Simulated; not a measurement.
# Cu in Ru(0001), 2x2: scattering by a point defect

Aim: the resistance that Cu in Ru(0001), 2x2 adds to the host.

Calculated with an electronic-structure code; plane-wave DFT, PBE, PAW files; ballistic transport by layer matching (Landauer), zero bias; PAW set soft_1, in the first sound run; inputs show where later runs differ.

### Step 1. Starting point

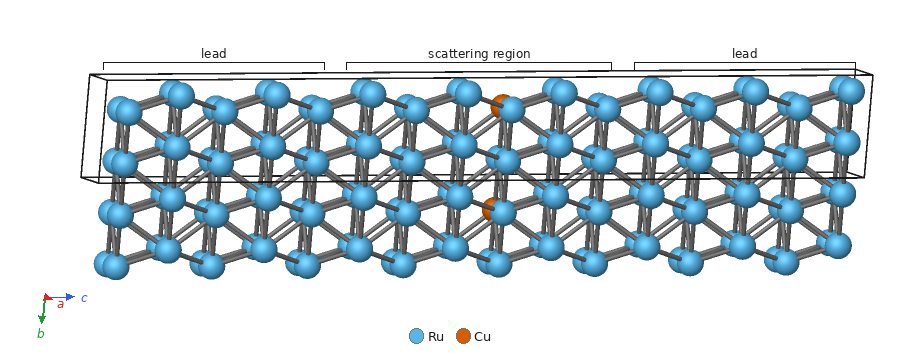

The cell as given, from the side, with the c axis across the page (ruthenium blue, copper orange). 1×2×1 cells are drawn.

The cell holds 64 atoms: 63 Ru and 1 Cu. Its edges and angles: a = 5.412 Å, b = 5.412 Å, c = 34.255 Å, α = 90.0°, β = 90.0°, γ = 120.0°. It derives from Ru. Regions: lead, 40 atoms (40 Ru); scattering region, 24 atoms (23 Ru and 1 Cu). The structure is stacked along c, and the current runs across the ab planes.

### Step 2. Transmission at ideal sites

The defect sits in one plane of the supercell, all atoms on ideal sites; the layers about the cell's end are the lead. The mesh across the current, 12×12, is finer than the density's, because channels open and close sharply across the zone. Energies from -0.1 to 0.1 eV in steps of 0.05 eV are too few for the program's thermal sum, so it prints no conductance; for a metal the transmission near the Fermi level serves, at a fraction of the cost.

Contents of input.yaml:

```yaml
crystal:
  lattice:
    - [5.4116, 0.0, 0.0]
    - [-2.7058, 4.6865830751, 0.0]
    - [0.0, 0.0, 34.2552]
  atoms:
    - { symbol: Ru, position: [0.1666666667, 0.3333333333, 0.03125] }
    - { symbol: Ru, position: [0.1666666667, 0.8333333333, 0.03125] }
    - { symbol: Ru, position: [0.6666666667, 0.3333333333, 0.03125] }
    - { symbol: Ru, position: [0.6666666667, 0.8333333333, 0.03125] }
    - { symbol: Ru, position: [0.3333333333, 0.1666666667, 0.09375] }
    - { symbol: Ru, position: [0.3333333333, 0.6666666667, 0.09375] }
    - { symbol: Ru, position: [0.8333333333, 0.1666666667, 0.09375] }
    - { symbol: Ru, position: [0.8333333333, 0.6666666667, 0.09375] }
    - { symbol: Ru, position: [0.1666666667, 0.3333333333, 0.15625] }
    - { symbol: Ru, position: [0.1666666667, 0.8333333333, 0.15625] }
    - { symbol: Ru, position: [0.6666666667, 0.3333333333, 0.15625] }
    - { symbol: Ru, position: [0.6666666667, 0.8333333333, 0.15625] }
    - { symbol: Ru, position: [0.3333333333, 0.1666666667, 0.21875] }
    - { symbol: Ru, position: [0.3333333333, 0.6666666667, 0.21875] }
    - { symbol: Ru, position: [0.8333333333, 0.1666666667, 0.21875] }
    - { symbol: Ru, position: [0.8333333333, 0.6666666667, 0.21875] }
    - { symbol: Ru, position: [0.1666666667, 0.3333333333, 0.28125] }
    - { symbol: Ru, position: [0.1666666667, 0.8333333333, 0.28125] }
    - { symbol: Ru, position: [0.6666666667, 0.3333333333, 0.28125] }
    - { symbol: Ru, position: [0.6666666667, 0.8333333333, 0.28125] }
    - { symbol: Ru, position: [0.3333333333, 0.1666666667, 0.34375] }
    - { symbol: Ru, position: [0.3333333333, 0.6666666667, 0.34375] }
    - { symbol: Ru, position: [0.8333333333, 0.1666666667, 0.34375] }
    - { symbol: Ru, position: [0.8333333333, 0.6666666667, 0.34375] }
    - { symbol: Ru, position: [0.1666666667, 0.3333333333, 0.40625] }
    - { symbol: Ru, position: [0.1666666667, 0.8333333333, 0.40625] }
    - { symbol: Ru, position: [0.6666666667, 0.3333333333, 0.40625] }
    - { symbol: Ru, position: [0.6666666667, 0.8333333333, 0.40625] }
    - { symbol: Ru, position: [0.3333333333, 0.1666666667, 0.46875] }
    - { symbol: Ru, position: [0.3333333333, 0.6666666667, 0.46875] }
    - { symbol: Ru, position: [0.8333333333, 0.1666666667, 0.46875] }
    - { symbol: Ru, position: [0.8333333333, 0.6666666667, 0.46875] }
    - { symbol: Cu, position: [0.1666666667, 0.3333333333, 0.53125] }
    - { symbol: Ru, position: [0.1666666667, 0.8333333333, 0.53125] }
    - { symbol: Ru, position: [0.6666666667, 0.3333333333, 0.53125] }
    - { symbol: Ru, position: [0.6666666667, 0.8333333333, 0.53125] }
    - { symbol: Ru, position: [0.3333333333, 0.1666666667, 0.59375] }
    - { symbol: Ru, position: [0.3333333333, 0.6666666667, 0.59375] }
    - { symbol: Ru, position: [0.8333333333, 0.1666666667, 0.59375] }
    - { symbol: Ru, position: [0.8333333333, 0.6666666667, 0.59375] }
    - { symbol: Ru, position: [0.1666666667, 0.3333333333, 0.65625] }
    - { symbol: Ru, position: [0.1666666667, 0.8333333333, 0.65625] }
    - { symbol: Ru, position: [0.6666666667, 0.3333333333, 0.65625] }
    - { symbol: Ru, position: [0.6666666667, 0.8333333333, 0.65625] }
    - { symbol: Ru, position: [0.3333333333, 0.1666666667, 0.71875] }
    - { symbol: Ru, position: [0.3333333333, 0.6666666667, 0.71875] }
    - { symbol: Ru, position: [0.8333333333, 0.1666666667, 0.71875] }
    - { symbol: Ru, position: [0.8333333333, 0.6666666667, 0.71875] }
    - { symbol: Ru, position: [0.1666666667, 0.3333333333, 0.78125] }
    - { symbol: Ru, position: [0.1666666667, 0.8333333333, 0.78125] }
    - { symbol: Ru, position: [0.6666666667, 0.3333333333, 0.78125] }
    - { symbol: Ru, position: [0.6666666667, 0.8333333333, 0.78125] }
    - { symbol: Ru, position: [0.3333333333, 0.1666666667, 0.84375] }
    - { symbol: Ru, position: [0.3333333333, 0.6666666667, 0.84375] }
    - { symbol: Ru, position: [0.8333333333, 0.1666666667, 0.84375] }
    - { symbol: Ru, position: [0.8333333333, 0.6666666667, 0.84375] }
    - { symbol: Ru, position: [0.1666666667, 0.3333333333, 0.90625] }
    - { symbol: Ru, position: [0.1666666667, 0.8333333333, 0.90625] }
    - { symbol: Ru, position: [0.6666666667, 0.3333333333, 0.90625] }
    - { symbol: Ru, position: [0.6666666667, 0.8333333333, 0.90625] }
    - { symbol: Ru, position: [0.3333333333, 0.1666666667, 0.96875] }
    - { symbol: Ru, position: [0.3333333333, 0.6666666667, 0.96875] }
    - { symbol: Ru, position: [0.8333333333, 0.1666666667, 0.96875] }
    - { symbol: Ru, position: [0.8333333333, 0.6666666667, 0.96875] }
kpoints:
  mp_grid: { grid: [5, 5, 1] }
hamiltonian:
  xc: pbe
  pseudopotentials: { kind: paw, paw: { folder: soft_1 } }
scf:
  occupations: { method: fermi_dirac, width: 0.1 }
output:
  transmission: { leads: [[0, 8]], kmesh: [12, 12], e_range: [-0.1, 0.1], de: 0.05 }
  write_potential: true
  write_density: true
  volumetric_format: npy
  elf: true
```

On the command line:

```sh
dft run input.yaml --threads 4 --pin off --max-ram 15360MiB --backend cpu --events-out ev --progress --plain --runs-dir out
```

Numbers of over 12 decimals in the logs are rounded to 6 here.

The program printed:

```text
Engine: dft, aarch64-unknown-linux-gnu
Pseudopotentials: kind: paw
Pseudopotential: Ru, paw, valence charge 16, recommended cutoff 420 eV (normal), soft_1/Ru.paw
Pseudopotential: Cu, paw, valence charge 19, recommended cutoff 420 eV (normal), soft_1/Cu.paw
Functional definition: PBE
  parameter kappa = 0.804
  parameter beta = 0.066725
  exchange = pbe_x(kappa = kappa, mu = beta*pi^2/3)
  correlation = pbe_c(beta = beta)
Crystal: 64 atoms, lattice volume = 868.777 Å³
Basis set: ecut = 420 eV, 16909 PW (Γ)
Bands: 617, of which v1, the nominal top of the filled ones, is band 514 counted from 1 (513 counted from 0)
Symmetry: 12 space group operations
Space group: P-6m2 (ITA 187), of the structure as read, at distance tolerance 9.5e-5 Å
k-points: 5 of 25 (time reversal used)
Non-local potential: Ru, projectors of the file, l = 0: 3, l = 1: 2, l = 2: 2, l = 3: 1
Non-local potential: Cu, projectors of the file, l = 0: 3, l = 1: 2, l = 2: 3, l = 3: 1
PAW form: soft (Blöchl's): semilocal exchange-correlation on the pseudo side does not see the compensation charge
PAW one-centre angular grid: Ru, 590 points (default); XC on 64 Gauss nodes
PAW one-centre angular grid: Cu, 590 points (default); XC on 64 Gauss nodes
Initial density: superposition of atomic densities (chi_scale 0.1, normalization cell, long waves 78 % of neutral atoms (reshape's long-wave potential 1.78 eV rms, cloud 2.78 Å wide))
Initial wavefunctions: pseudopotential atomic-orbital guess
Functional: x = pbe(κ = 0.804, μ = 0.219515), c = pbe(β = 0.066725)
SCF iter   1: F=—  HF=-377028.487146 eV  |F-HF|=—  |Δ(HF+E_count)|=         —  Δρ=1.27e-1  dr2=1.39e3  ethr=3.10e-3  ⟨swp⟩=5.0  Hψ=9899  notcnv=0  defer=3
preconditioner: auto → Kerker (q_TF=auto, 2.805 Å⁻¹)  [metal: Δε(μ)=0.034 eV  Ē_g=5.341 eV  σ=0.100 eV  W_gap=0.08  n_scr=348 (ndim 8)  ℏωp=28.6 eV  f_vac=0.000  D(μ)=49.28/eV (n_scr^D=484)]
SCF iter   2: F=—  HF=-376994.507313 eV  |F-HF|=—  |Δ(HF+E_count)|=    3.40e1  Δρ=6.24e-2  dr2=5.23e2  ethr=3.10e-3  ⟨swp⟩=2.0  Hψ=5593  notcnv=0  defer=39
SCF iter   3: F=—  HF=-376984.734311 eV  |F-HF|=—  |Δ(HF+E_count)|=    9.77e0  Δρ=1.04e-2  dr2=1.21e0  ethr=3.10e-3  ⟨swp⟩=2.8  Hψ=6325  notcnv=0  defer=44
SCF iter   4: F=—  HF=-376984.640577 eV  |F-HF|=—  |Δ(HF+E_count)|=   9.37e-2  Δρ=3.32e-3  dr2=5.21e0  ethr=1.18e-4  ⟨swp⟩=2.0  Hψ=6331  notcnv=0  defer=44
SCF iter   5: F=—  HF=-376984.622188 eV  |F-HF|=—  |Δ(HF+E_count)|=   1.84e-2  Δρ=1.59e-3  dr2=1.01e0  ethr=1.18e-4  ⟨swp⟩=1.0  Hψ=3035  notcnv=0  defer=44
SCF iter   6: F=—  HF=-376984.627634 eV  |F-HF|=—  |Δ(HF+E_count)|=   5.45e-3  Δρ=2.64e-3  dr2=7.49e-2  ethr=9.86e-5  ⟨swp⟩=1.4  Hψ=3038  notcnv=0  defer=44
SCF iter   7: F=—  HF=-376984.620656 eV  |F-HF|=—  |Δ(HF+E_count)|=   6.98e-3  Δρ=3.17e-4  dr2=2.04e-2  ethr=7.29e-6  ⟨swp⟩=2.0  Hψ=5574  notcnv=0  defer=44
SCF iter   8: F=—  HF=-376984.620673 eV  |F-HF|=—  |Δ(HF+E_count)|=   1.73e-5  Δρ=1.02e-4  dr2=1.00e-3  ethr=1.98e-6  ⟨swp⟩=1.0  Hψ=3035  notcnv=0  defer=44
SCF iter   9: F=—  HF=-376984.620714 eV  |F-HF|=—  |Δ(HF+E_count)|=   4.14e-5  Δρ=4.22e-5  dr2=9.10e-5  ethr=9.74e-8  ⟨swp⟩=2.0  Hψ=5190  notcnv=0  defer=44
SCF iter  10: F=—  HF=-376984.623060 eV  |F-HF|=—  |Δ(HF+E_count)|=   2.35e-3  Δρ=9.48e-6  dr2=4.43e-6  ethr=8.86e-9  ⟨swp⟩=2.0  Hψ=3854  notcnv=0  defer=44
SCF iter  11: F=—  HF=-376984.623060 eV  |F-HF|=—  |Δ(HF+E_count)|=   6.15e-8  Δρ=3.15e-6  dr2=3.04e-7  ethr=4.31e-10  ⟨swp⟩=2.0  Hψ=5479  notcnv=0  defer=44
SCF iter  12: F=-376984.623060 eV  HF=-376984.623060 eV  |F-HF|=1.13e-8  |Δ(HF+E_count)|=   1.17e-8  Δρ=6.33e-7  dr2=1.25e-8  ethr=9.74e-12  ⟨swp⟩=7.2  Hψ=6704  notcnv=0
SCF 1 converged in 12 iterations: F = -376984.623060 eV  dr2 = 1.25e-8
  greatest PAW one-centre occupation: 1.000 electrons in one spin orbital (limit 2), on the Ru atom at site 39 (counted from 0), in its partial waves of l = 0
transmission: 120 of 1197 steps passed
transmission: 240 of 1197 steps passed
[...]
transmission: 1197 of 1197 steps passed
SCF converged after 12 iterations
Free energy (F): -376984.623060 eV
Harris-Foulkes:  -376984.623060 eV  (|F-HF|=1.13e-8)
Internal energy: -376982.496396 eV  (E = F + TS)
E sigma→0 (E₀):  -376983.559728 eV
Entropy (-TS):   -2.126664 eV (-33.229 meV/atom)
Fermi energy:    23.210042 eV
--- Per-component energies (eV) ---
  E_band       = -3920.855299
  E_kinetic    = 29265.011514
  E_local      = -85007.100321  (includes V_loc(G=0)·N_el)
  E_nonlocal   = 26874.457529
  E_hartree    = 28672.200287
  E_xc         = -10787.385852
  E_vxc        = -13644.434598  (∫ρ·V_xc dr)
  E_paw        = -222405.640415  (= ΣΔE_a)
  E_vpaw       = -18753.235392  (= ΣTr[D̂ρ^β])
  E_aug_tail   = 0.040296  (compensation charges beyond the density's cutoff)
  E_ewald      = -143594.079434
  E_smearing   = -2.126664  (= −TS)
  E_closure    = -0.000000  (closes the sum)
  Σ components = -376984.623060   (vs F -376984.623060, Δ=0.00e0)
--- Band table (eV; the first three rows and the last of 5) ---
  k-point 0: bands = [... 510 lower, 23.9592, 23.9592, 23.9687, 23.9789, 24.0017, 24.0017, 24.0891, 24.0891, ... 99 higher]
  k-point 1: bands = [... 510 lower, 23.4666, 23.5831, 23.6160, 23.7039, 23.7162, 23.7169, 23.7551, 23.7578, ... 99 higher]
  k-point 2: bands = [... 510 lower, 22.9674, 22.9798, 22.9915, 23.0083, 23.0639, 23.1400, 23.1931, 23.2217, ... 99 higher]
  k-point 4: bands = [... 510 lower, 22.8494, 22.8570, 22.8730, 23.0413, 23.0713, 23.1374, 23.1746, 23.1872, ... 99 higher]
--- Transmission ---
  basis      : 223 plane waves across, 63 finite elements along
  points     : 19, standing for a mesh of 12 x 12
  energies   : 5 from -0.100000 to 0.100000 eV about the Fermi level, 0.050000 eV apart; the leads are filled to 0.000000 eV, and channels, transmission and decay are at 0.000000 eV
  crystal 0  : Ru8, at the sites [0, 8], period 4.2819 Å, over 32.11 Å; its Hamiltonian steps by up to 2.2 meV
    offset         : up to 0.0000 Å between an atom of the period and one for which it stands
    channels       : 5.930556e0 a spin
    conductance    : none, the energies end too early or step too widely for 300 K: set another output.transmission.e_range or a lower de, or, where they end at an eighth of basis.ecutwfc, a higher one
  junction   : crystal 0 to crystal 0, 1.44 to 31.42 Å
    transmission   : 3.601582e0 a spin
    conductance    : none, the energies end too early or step too widely for 300 K: set another output.transmission.e_range or a lower de, or, where they end at an eighth of basis.ecutwfc, a higher one
```

Run time: 7.7 min. Hardware: 4 threads of Arm Neoverse V1, shared host; peak memory 8.1 GiB; 27 min of CPU time.

This run has no spin polarisation although its electron count is odd.

This step gave:

- free energy: -376984.6231 eV
- energy at zero smearing: -376983.5597 eV
- Fermi energy: 23.21 eV
- cell area: 25.36 Å²
- transmission per spin nearest the Fermi level: 3.602
- open channels per spin nearest the Fermi level: 5.931
- step of the lead's potential: 2.2 meV

Per spin. Transmission, zone mean against energy, zero at the Fermi level:

```tsv
energy (eV)	transmission, zone mean
-0.1000	3.74
-0.0500	3.72
0.0000	3.60
0.0500	3.57
0.1000	3.30
```

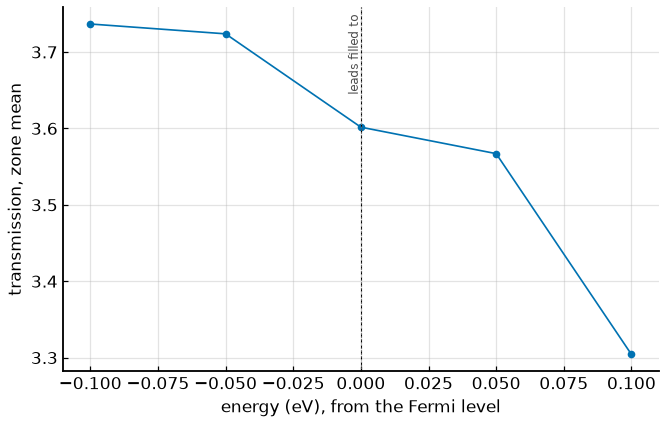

Transmission, zone mean, plotted against energy.

Per spin. Open channels, zone mean, lead against energy, zero at the Fermi level:

```tsv
energy (eV)	open channels, zone mean, lead
-0.1000	5.64
-0.0500	6.01
0.0000	5.93
0.0500	5.81
0.1000	5.22
```

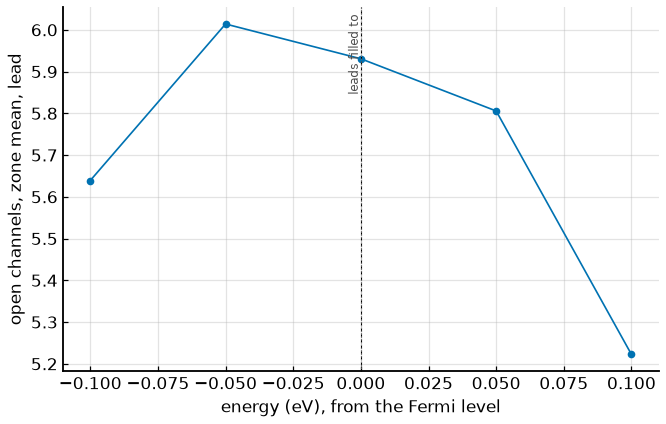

Open channels, zone mean, lead against energy.

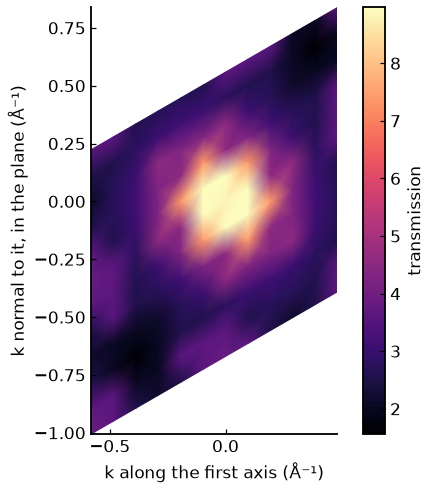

Transmission over k1 and k2. At 0.0000 eV from the Fermi level.

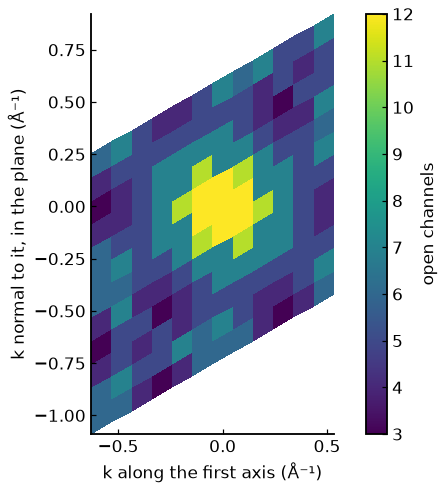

Open channels over k1 and k2. At 0.0000 eV from the Fermi level.

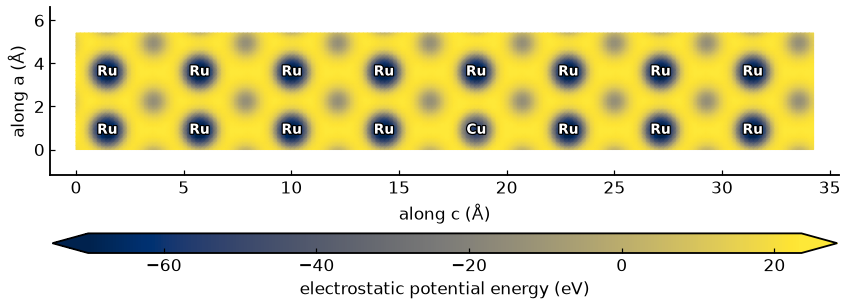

Electrostatic potential energy in the ca plane at fractional y = 0.333, with atoms of Ru and Cu within 0.2 Å of it. With pseudopotentials it is smooth inside the atoms' cores, unlike the true potential.

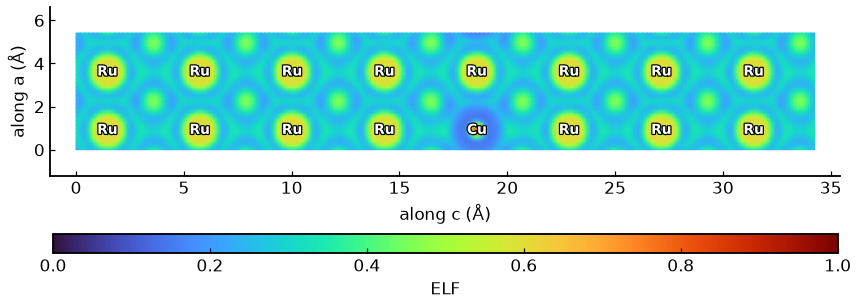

ELF in the ca plane at fractional y = 0.333, with atoms of Ru and Cu within 0.2 Å of it. It is the smooth field of the valence electrons, not physical close to the nuclei.

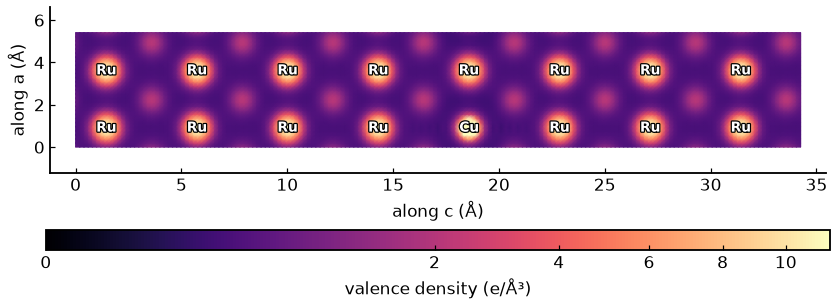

Valence density in the ca plane at fractional y = 0.333, with atoms of Ru and Cu within 0.2 Å of it. It is the smooth field of the valence electrons, not physical close to the nuclei. The colour scale is stretched toward low values.

Over the solved energies the transmission per spin lies between 3.30 and 3.74, out of 5.72 channels of the lead on average (up to 6.01).

### Step 3. Resistance at ideal sites

This step: plane-wave DFT, PBE, PAW files; ballistic transport by layer matching (Landauer), zero bias; area resistance of the defect plane and resistivity an atomic per cent; PAW set soft_1.

Numbers from this step:

- area resistance: 0.3483 fΩ m²
- T over the leads' mean channel count: 0.6136
- resistivity per at.% scaled from this dense plane, with the factor 3/4 for isotropic scattering: 4.881 µΩ cm

Averaged over the energies near the Fermi level, 61.4 % of the channels pass, which makes 0.348 fΩ m².

By hand, with T and the leads' channels N averaged over the energies near the Fermi level: RA = A (h/2e²)(1/T − 1/N) = 25.36×10⁻²⁰ m² × 12 906 Ω × (1/3.631 − 1/5.917) = 0.348 fΩ m². Per atomic per cent: RA × A / V_atom × 0.01 × 3/4 = 4.88 µΩ cm, with the host's V_atom = 13.57 Å³.

(Continued in part 2 of 3.)

[Logs are printed without paths, hosts, clocks, repeated set-up lines and the standing remarks that a program may print on its own settings, such as how far it seeks lower states.]

[Hosts, paths, dates, database ids (printed as entryN), source tags and the programs' standing remarks are cut or masked in the printed files.]
